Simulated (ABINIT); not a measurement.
# Run report: ZrO, geometry relaxation (part 1 of 2)

- system: ZrO (2 atoms in the cell)
- method: Kohn-Sham DFT of a periodic cell, PBEsol, spin-orbit coupling, unnamed-code PAW PBE default generated set, frozen core (ABINIT 10.8.3)

The structure was made by a generator; it need not be a known phase. The run did not end well.

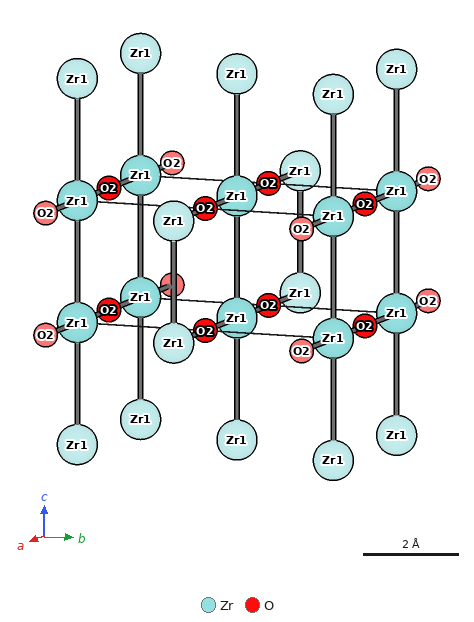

*The input geometry (ball-and-stick view of the cell 2 times as large as that of the calculation, set on its symmetry axes, seen slightly off an axis; neighbours outside the cell are drawn fainter; atoms are numbered from 1 in the order of the input). An atom can appear more than once, as a periodic image.*

The input
```
# Pseudopotentials
pp_dirpath "./"
pseudos "Zr.GGA_PBE-dft.xml, O.GGA_PBE-dft.xml"

# Structure
acell 3*1.0
rprim
     3.4518490637    -5.5158257194     0.0000000000
     3.4518490637     5.5158257194     0.0000000000
     0.0000000000     0.0000000000     4.9509659827
ntypat 2
znucl 40 8
natom 2
typat 1 2
chkprim 0
chksymtnons 0
tolsym 1.0e-6
xred
            0.0            0.0            0.0
            1/2            1/2            0.0

# Plane-wave basis
ecut 435.382180 eV
pawecutdg 32.0
pawxcdev 0
pawovlp -1
ecutsm 0.5

# k points
kptopt 4
ngkpt 7 7 8
nshiftk 1
shiftk 0.0 0.0 0.0

# Exchange and correlation
ixc -116133

# Bands and occupations
nband 26
occopt 3
tsmear 0.00183747

# Spin
nspinor 2
nspden 1
pawspnorb 1

# SCF cycle
nstep 80
tolvrs 1.0e-10

# Output
iomode 3
prteig 0
prtebands 0
prtwf 0
prtden 0

# Relaxation
ionmov 2
optcell 2
ntime 50
tolmxf 2.0e-5
dilatmx 1.08
```

Run on 1 thread of Intel Xeon @ 2.90GHz (Ice Lake), 128 GiB of memory available, shared host.

Run as:
```bash
abinit run.abi > log 2>&1
```

What the program printed
```
.Version 10.8.3 of ABINIT
 Symmetries : space group C2 2 2 (# 21); Bravais oC (1-face-center ortho.)
================================================================================
 Values of the parameters that define the memory need of the present run
     intxc =       0    ionmov =       2      iscf =      17    lmnmax =      33
     lnmax =       9     mgfft =      27  mpssoang =       4    mqgrid =    3001
     natom =       2  nloc_mem =       2    nspden =       1   nspinor =       2
    nsppol =       1      nsym =       4    n1xccc =       1    ntypat =       2
    occopt =       3   xclevel =       2
       mpw =         744          nfft =       14580          nkpt =         107
 PAW method is used; the additional fine FFT grid is defined by:
   mgfftf=        36    nfftf =     38880
================================================================================
================================================================================

--------------------------------------------------------------------------------
------------- Echo of variables that govern the present computation ------------
--------------------------------------------------------------------------------
 -outvars: echo values of preprocessed input variables --------
            acell      1.0000000000E+00  1.0000000000E+00  1.0000000000E+00 Bohr
              amu      9.12240000E+01  1.59994000E+01
          chkprim           0
      chksymtnons           0
          dilatmx      1.08000000E+00
             ecut      1.60000000E+01 Hartree
           ecutsm      5.00000000E-01 Hartree
           ionmov           2
                       outvar_i_n : Printing only first  50 k-points.
              ixc     -116133
                       outvar_i_n : Printing only first  50 k-points.
           kptopt           4
         kptrlatt        7    0    0      0    7    0      0    0    8
          kptrlen      3.96077279E+01
            natom           2
            nband          26
            ngfft          27      27      20
          ngfftdg          36      36      30
             nkpt         107
          nspinor           2
            nstep          80
             nsym           4
            ntime          50
           ntypat           2
                       prtocc : prtvol=0, do not print more k-points.
           occopt           3
          optcell           2
        pawcpxocc           2
        pawecutdg      3.20000000E+01 Hartree
          pawovlp     -1.0000000000E+00
        pawspnorb           1
         pawxcdev           0
           prtden           0
        prtebands           0
           prteig           0
            prtwf           0
            rprim      3.4518490637E+00 -5.5158257194E+00  0.0000000000E+00
                       3.4518490637E+00  5.5158257194E+00  0.0000000000E+00
                       0.0000000000E+00  0.0000000000E+00  4.9509659827E+00
          spgroup          21
           tolmxf      2.00000000E-05
           tolsym      1.00000000E-06
           tolvrs      1.00000000E-10
           tsmear      1.83747000E-03 Hartree
            typat      1  2
           useylm           1
                       outvars : Printing only first  50 k-points.
           xangst      0.0000000000E+00  0.0000000000E+00  0.0000000000E+00
                       1.8266398587E+00  0.0000000000E+00  0.0000000000E+00
            xcart      0.0000000000E+00  0.0000000000E+00  0.0000000000E+00
                       3.4518490637E+00  0.0000000000E+00  0.0000000000E+00
             xred      0.0000000000E+00  0.0000000000E+00  0.0000000000E+00
                       5.0000000000E-01  5.0000000000E-01  0.0000000000E+00
            znucl       40.00000    8.00000

================================================================================

 chkinp: Checking input parameters for consistency.

================================================================================
== DATASET  1 ==================================================================

--- !DatasetInfo
iteration_state: {dtset: 1, }
dimensions: {natom: 2, nkpt: 107, mband: 26, nsppol: 1, nspinor: 2, nspden: 1, mpw: 744, }
cutoff_energies: {ecut:  16.0, pawecutdg:  32.0, }
electrons: {nelect:   1.80000000E+01, charge:   0.00000000E+00, occopt:   3.00000000E+00, tsmear:   1.83747000E-03, }
meta: {optdriver: 0, ionmov: 2, optcell: 2, iscf: 17, paral_kgb: 0, }
...

 Real(R)+Recip(G) space primitive vectors, cartesian coordinates (Bohr,Bohr^-1):
 R(1)=  3.4518491 -5.5158257  0.0000000  G(1)=  0.1448499 -0.0906483  0.0000000
 R(2)=  3.4518491  5.5158257  0.0000000  G(2)=  0.1448499  0.0906483  0.0000000
 R(3)=  0.0000000  0.0000000  4.9509660  G(3)=  0.0000000  0.0000000  0.2019808
 Unit cell volume ucvol=  1.8853078E+02 bohr^3
 Angles (23,13,12)=  9.00000000E+01  9.00000000E+01  1.15922658E+02 degrees

 Coarse grid specifications (used for wave-functions):

 getcut: wavevector=  0.0000  0.0000  0.0000  ngfft=  27  27  20
         ecut(hartree)=     18.662   => boxcut(ratio)=   2.05547

 Fine grid specifications (used for densities):

 getcut: wavevector=  0.0000  0.0000  0.0000  ngfft=  36  36  30
         ecut(hartree)=     37.325   => boxcut(ratio)=   2.01178

--- Pseudopotential description ------------------------------------------------
- pspini: atom type   1  psp file is ./Zr.GGA_PBE-dft.xml
 Pseudopotential format is: paw10
 basis_size (lnmax)=  9 (lmn_size= 33), orbitals=   0   0   0   1   1   2   2   3   3
 Spheres core radius: rc_sph= 2.63805767
 Shapefunction is NUMERIC type: directly read from atomic data file
 Radius for shape functions =  2.63805767
 Compensation charge density is not taken into account in XC energy/potential

- pspini: atom type   2  psp file is ./O.GGA_PBE-dft.xml
 Pseudopotential format is: paw10
 basis_size (lnmax)=  5 (lmn_size= 13), orbitals=   0   0   1   1   2
 Spheres core radius: rc_sph= 1.79523982
 Shapefunction is NUMERIC type: directly read from atomic data file
 Radius for shape functions =  1.79523982
 Compensation charge density is not taken into account in XC energy/potential

   6.77279387E+02                                ecore*ucvol(ha*bohr**3)
--------------------------------------------------------------------------------

================================================================================

=== [ionmov= 2] Broyden-Fletcher-Goldfarb-Shanno method (forces)
================================================================================

--- Iteration: ( 1/50) Internal Cycle: (1/1)
--------------------------------------------------------------------------------

---SELF-CONSISTENT-FIELD CONVERGENCE--------------------------------------------

--- !BeginCycle
iteration_state: {dtset: 1, itime: 1, icycle: 1, }
solver: {iscf: 17, nstep: 80, nline: 4, wfoptalg: 10, }
tolerances: {tolvrs: 1.00E-10, }
...

     iter   Etot(hartree)      deltaE(h)  residm     nres2
 ETOT  1  -63.487550287439    -6.349E+01 7.657E-01 2.151E+01
 ETOT  2  -63.612615327328    -1.251E-01 5.992E-02 1.717E+01
 ETOT  3  -63.578049918403     3.457E-02 3.996E-02 5.582E-01
 ETOT  4  -63.577885236695     1.647E-04 1.588E-02 1.109E-01
 ETOT  5  -63.577688863048     1.964E-04 1.243E-03 1.040E-02
 ETOT  6  -63.577666243702     2.262E-05 1.187E-03 2.242E-04
 ETOT  7  -63.577666102784     1.409E-07 6.106E-04 1.327E-05
 ETOT  8  -63.577666097742     5.042E-09 8.779E-04 6.327E-07
 ETOT  9  -63.577666096600     1.142E-09 2.616E-04 3.284E-08
 ETOT 10  -63.577666096618    -1.712E-11 3.950E-04 3.081E-09
 ETOT 11  -63.577666096615     2.927E-12 1.659E-04 4.312E-11

 At SCF step   11       nres2   =  4.31E-11 < tolvrs=  1.00E-10 =>converged.

 Cartesian components of stress tensor (hartree/bohr^3)
  sigma(1 1)= -4.67149724E-03  sigma(3 2)=  0.00000000E+00
  sigma(2 2)=  1.97473763E-04  sigma(3 1)=  0.00000000E+00
  sigma(3 3)= -1.42359226E-03  sigma(2 1)=  0.00000000E+00

--- !ResultsGS
iteration_state: {dtset: 1, itime: 1, icycle: 1, }
comment   : Summary of ground state results
lattice_vectors:
- [  3.4518491,  -5.5158257,   0.0000000, ]
- [  3.4518491,   5.5158257,   0.0000000, ]
- [  0.0000000,   0.0000000,   4.9509660, ]
lattice_lengths: [   6.50689,    6.50689,    4.95097, ]
lattice_angles: [ 90.000,  90.000, 115.923, ] # degrees, (23, 13, 12)
lattice_volume:   1.8853078E+02
convergence: {deltae:  2.927E-12, res2:  4.312E-11, residm:  1.659E-04, diffor: null, }
etotal    :  -6.35776661E+01
entropy   :   0.00000000E+00
fermie    :   3.18356659E-01
cartesian_stress_tensor: # hartree/bohr^3
- [ -4.67149724E-03,   0.00000000E+00,   0.00000000E+00, ]
- [  0.00000000E+00,   1.97473763E-04,   0.00000000E+00, ]
- [  0.00000000E+00,   0.00000000E+00,  -1.42359226E-03, ]
pressure_GPa:   5.7838E+01
xred      :
- [  0.0000E+00,   0.0000E+00,   0.0000E+00, Zr]
- [  5.0000E-01,   5.0000E-01,   0.0000E+00,  O]
cartesian_forces: # hartree/bohr
- [ -0.00000000E+00,  -0.00000000E+00,  -0.00000000E+00, ]
- [ -0.00000000E+00,  -0.00000000E+00,  -0.00000000E+00, ]
force_length_stats: {min:   0.00000000E+00, max:   0.00000000E+00, mean:   0.00000000E+00, }
...

 Integrated electronic density in atomic spheres:
 ------------------------------------------------
 Atom  Sphere_radius  Integrated_density
    1        2.63806         11.22205030
    2        1.79524          5.94478157

---OUTPUT-----------------------------------------------------------------------

 Cartesian coordinates (xcart) [bohr]
  0.00000000000000E+00  0.00000000000000E+00  0.00000000000000E+00
  3.45184906370000E+00  0.00000000000000E+00  0.00000000000000E+00
 Reduced coordinates (xred)
  0.00000000000000E+00  0.00000000000000E+00  0.00000000000000E+00
  5.00000000000000E-01  5.00000000000000E-01  0.00000000000000E+00
 Cartesian forces (fcart) [Ha/bohr]; max,rms= 0.00000E+00 0.00000E+00 (free atoms)
 -0.00000000000000E+00 -0.00000000000000E+00 -0.00000000000000E+00
 -0.00000000000000E+00 -0.00000000000000E+00 -0.00000000000000E+00
 Gradient of E wrt nuclear positions in reduced coordinates (gred)
  0.00000000000000E+00  0.00000000000000E+00  0.00000000000000E+00
  0.00000000000000E+00  0.00000000000000E+00  0.00000000000000E+00
 Scale of Primitive Cell (acell) [bohr]
  1.00000000000000E+00  1.00000000000000E+00  1.00000000000000E+00
 Real space primitive translations (rprimd) [bohr]
  3.45184906370000E+00 -5.51582571940000E+00  0.00000000000000E+00
  3.45184906370000E+00  5.51582571940000E+00  0.00000000000000E+00
  0.00000000000000E+00  0.00000000000000E+00  4.95096598270000E+00
 Unitary Cell Volume (ucvol) [Bohr^3]=  1.88530782896588E+02
 Angles (23,13,12)= [degrees]
  9.00000000000000E+01  9.00000000000000E+01  1.15922658260456E+02
 Lengths [Bohr]
  6.50688829820838E+00  6.50688829820838E+00  4.95096598270000E+00
 Stress tensor in cartesian coordinates (strten) [Ha/bohr^3]
 -4.67149723637466E-03  0.00000000000000E+00  0.00000000000000E+00
  0.00000000000000E+00  1.97473762747782E-04  0.00000000000000E+00
  0.00000000000000E+00  0.00000000000000E+00 -1.42359225528376E-03
 Total energy (etotal) [Ha]= -6.35776660966146E+01

--- Iteration: ( 2/50) Internal Cycle: (1/1)
--------------------------------------------------------------------------------

---SELF-CONSISTENT-FIELD CONVERGENCE--------------------------------------------

--- !BeginCycle
iteration_state: {dtset: 1, itime: 2, icycle: 1, }
solver: {iscf: 17, nstep: 80, nline: 4, wfoptalg: 10, }
tolerances: {tolvrs: 1.00E-10, }
...

     iter   Etot(hartree)      deltaE(h)  residm     nres2
 ETOT  1  -64.176595625886    -6.418E+01 5.097E-01 1.590E+02
 ETOT  2  -64.206228518515    -2.963E-02 3.313E-02 1.695E+02
 ETOT  3  -63.659483938643     5.467E-01 5.589E-02 1.399E+01
 ETOT  4  -63.635542594382     2.394E-02 1.889E-02 4.395E+00
 ETOT  5  -63.626227233562     9.315E-03 5.531E-03 1.367E-01
 ETOT  6  -63.626052752391     1.745E-04 4.274E-03 1.092E-01
 ETOT  7  -63.625783366340     2.694E-04 4.022E-03 5.507E-03
 ETOT  8  -63.625773838649     9.528E-06 5.202E-03 5.168E-04
 ETOT  9  -63.625772499889     1.339E-06 4.257E-03 6.075E-05
 ETOT 10  -63.625772411707     8.818E-08 4.444E-03 1.178E-06
 ETOT 11  -63.625772410181     1.526E-09 5.983E-03 4.526E-08
 ETOT 12  -63.625772410267    -8.585E-11 4.409E-03 3.220E-09
 ETOT 13  -63.625772410258     8.995E-12 6.126E-03 1.747E-10
 ETOT 14  -63.625772410259    -1.130E-12 1.543E-03 1.267E-11

 At SCF step   14       nres2   =  1.27E-11 < tolvrs=  1.00E-10 =>converged.

 Cartesian components of stress tensor (hartree/bohr^3)
  sigma(1 1)=  6.18629908E-04  sigma(3 2)=  0.00000000E+00
  sigma(2 2)=  7.12373920E-04  sigma(3 1)=  0.00000000E+00
  sigma(3 3)= -5.89372962E-04  sigma(2 1)=  0.00000000E+00
```
